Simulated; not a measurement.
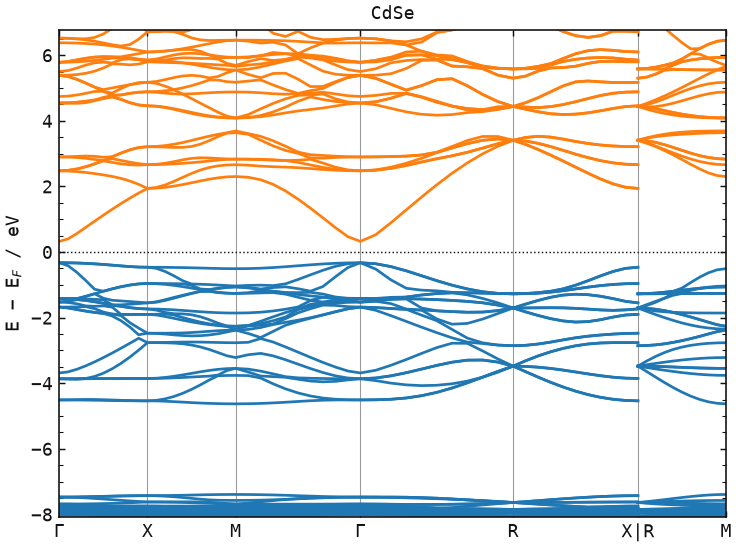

Band structure. Energies are counted from the Fermi level.

Which Bravais lattice do the labels of the path belong to?

A simple cubic lattice: the path Γ–X–M–Γ–R–X|R–M runs through the special points of its Brillouin zone.

System: CdSe, space group Pm-3n, 12 atoms in the cell.

```yaml
crystal:
  lattice:
    - [7.61659, 0.00000, 0.00000]
    - [0.00000, 7.61659, 0.00000]
    - [0.00000, 0.00000, 7.61659]
  atoms:
    - { symbol: Cd, position: [0.50000, 0.00000, 0.75000] }
    - { symbol: Cd, position: [0.75000, 0.50000, 0.00000] }
    - { symbol: Cd, position: [0.00000, 0.75000, 0.50000] }
    - { symbol: Cd, position: [0.50000, 0.00000, 0.25000] }
    - { symbol: Cd, position: [0.25000, 0.50000, 0.00000] }
    - { symbol: Cd, position: [0.00000, 0.25000, 0.50000] }
    - { symbol: Se, position: [0.00000, 0.50000, 0.75000] }
    - { symbol: Se, position: [0.75000, 0.00000, 0.50000] }
    - { symbol: Se, position: [0.50000, 0.75000, 0.00000] }
    - { symbol: Se, position: [0.00000, 0.50000, 0.25000] }
    - { symbol: Se, position: [0.25000, 0.00000, 0.50000] }
    - { symbol: Se, position: [0.50000, 0.25000, 0.00000] }
```

Method: DFT PBE, scalar-relativistic, plane waves, PAW, no spin polarisation, 4×4×4 k mesh, 420 eV cutoff.

Is there a gap? Give its size, its kind and where the band edges lie.

The bands leave a gap. The gap along this path is 0.65 eV and direct: both edges lie at Γ.

What are the direct gaps at M, X and R?

The direct gaps are 2.81 eV at M, 2.40 eV at X and 4.68 eV at R.

The structure is an invented one, so it need not be a known or stable phase.

The PBE single point behind this (12 atoms in its input) took 67 s (wall time) on 4 threads of Arm Neoverse V2, with a peak memory of 2.6 GiB. Command: `dft run input.yaml --threads 4 --pin off --max-ram 8192MiB --backend cpu --events-out ev --progress --plain --runs-dir out`. The host was shared, and the program was a development build.
